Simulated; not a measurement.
HfN (Cmcm, No. 63): the geometry relaxed at fixed volume with DFT PBEsol, scalar-relativistic, plane waves, PAW; the starting structure was generated, so it need not be a known form of this composition.

```cif
data_structure
_symmetry_space_group_name_H-M 'P 1'
_symmetry_Int_Tables_number 1
_cell_length_a 3.1436
_cell_length_b 10.6396
_cell_length_c 3.0728
_cell_angle_alpha 90.000
_cell_angle_beta 90.000
_cell_angle_gamma 90.000
_cell_volume 102.77
loop_
_atom_site_label
_atom_site_type_symbol
_atom_site_fract_x
_atom_site_fract_y
_atom_site_fract_z
_atom_site_occupancy
Hf1 Hf 0.00000 0.14384 0.75000 1
Hf2 Hf 0.50000 0.35616 0.25000 1
N1 N 0.00000 0.35170 0.75000 1
N2 N 0.50000 0.14830 0.25000 1
Hf3 Hf 0.50000 0.64384 0.75000 1
Hf4 Hf 0.00000 0.85616 0.25000 1
N3 N 0.50000 0.85170 0.75000 1
N4 N 0.00000 0.64830 0.25000 1
```

What will a dark-field STEM-like image along [111] show? Simulated incoherent Z contrast: every atom adds Z^1.8 spread by a probe of 0.50 Å full width; channelling and multiple scattering are left out. Shot noise and a slight drift were added.

Answer. The columns repeat on an oblique net of 1.48 × 3.02 Å with an angle of 95° (plane group p2). The brightest columns hold 1 Hf per repeat. The N columns make no clear peak of their own: they are too faint or too near a brighter column. The shortest distance between visible columns is 1.11 Å in projection (between Hf columns). Along the beam the structure repeats every 11.51 Å (by the cell; the image doesn't show it).

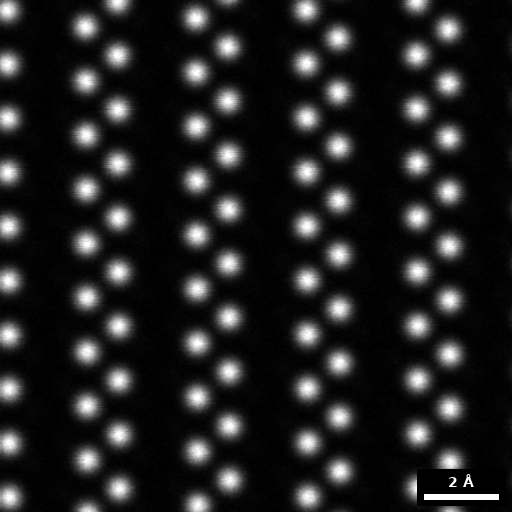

The simulated image.

Run time: the PBEsol fixed-volume relaxation behind this (4 atoms in its input) took 54 s of wall time on 4 threads (processor not recorded). The program was a development build.
